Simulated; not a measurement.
Pt

```
Pt
1.0
     5.85090    0.00000    0.00000
     0.00000    5.85090    0.00000
     0.00000    0.00000    5.85090
Pt
8
Direct
  0.75000 0.25000 0.25000
  0.25000 0.75000 0.25000
  0.25000 0.25000 0.75000
  0.75000 0.75000 0.75000
  0.50000 0.00000 0.00000
  0.00000 0.50000 0.00000
  0.00000 0.00000 0.50000
  0.50000 0.50000 0.50000
```

Space group Fd-3m; set up as Pt, diamond; a generated structure, not necessarily the stable one; changed on purpose from its base cell (volume × 1.04); computed pressure about −4 GPa in this cell; spin-polarised.

The calculation used an electronic-structure code, DFT, PBE, plane waves (420 eV) with PAW, scalar-relativistic.

Core electrons are frozen (PAW), and the valence fields are smoothed inside the atomic spheres.

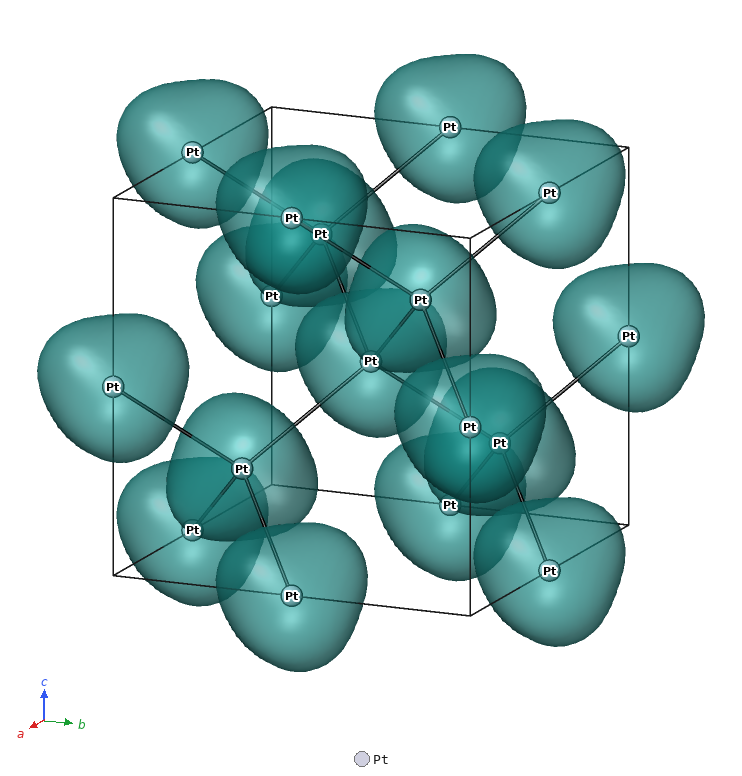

Figure 1. Isosurface of the spin density (up minus down) at +0.015 e/Å³ (teal), seen slightly off an axis. Sticks mark near contacts.

Which atoms carry the moments, and with what signs?

Answer. The largest spin moments sit on Pt: +0.4 μB (×8) in one cell of 8 atoms: parallel main moments (a ferromagnetic arrangement) in this solution. The cell of the calculation (2 atoms) carries 0.9 μB of net spin moment.

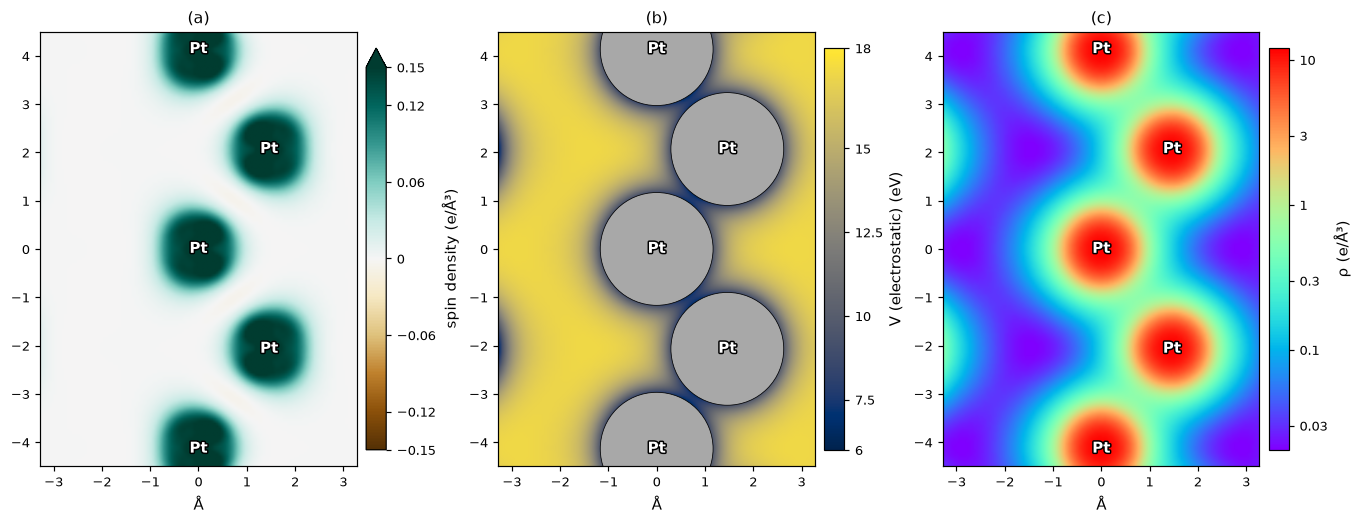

Figure 2. (a) spin density (up minus down); (b) electrostatic potential (local pseudopotential plus Hartree) felt by an electron; (c) valence charge density (pseudo) on the (110) plane of the conventional cell. Grey discs cover the atomic cores in the potential map.

Describe what can be read from this map.

Answer. The plane passes through Pt nuclei. Pt–Pt (2.53 Å): ρ at the midpoint is about 0.6 e/Å³. Between the atoms the lowest density in this plane is 0.02 e/Å³.

Metal or insulator at this level of theory?

Answer. It is metallic or semimetallic at this level of theory: no gap opens.

Time and hardware: a run of the PBE equation of state behind this (2 atoms in its input) took 14 s of wall time on 2 threads of Arm Neoverse V1, with a peak memory of 0.35 GiB. Launch command: `dft run input.yaml --threads 2 --pin off --max-ram 6144MiB --backend cpu --events-out ev --progress --plain --runs-dir out`. The host was shared, so the time is rough. The program was a development build.
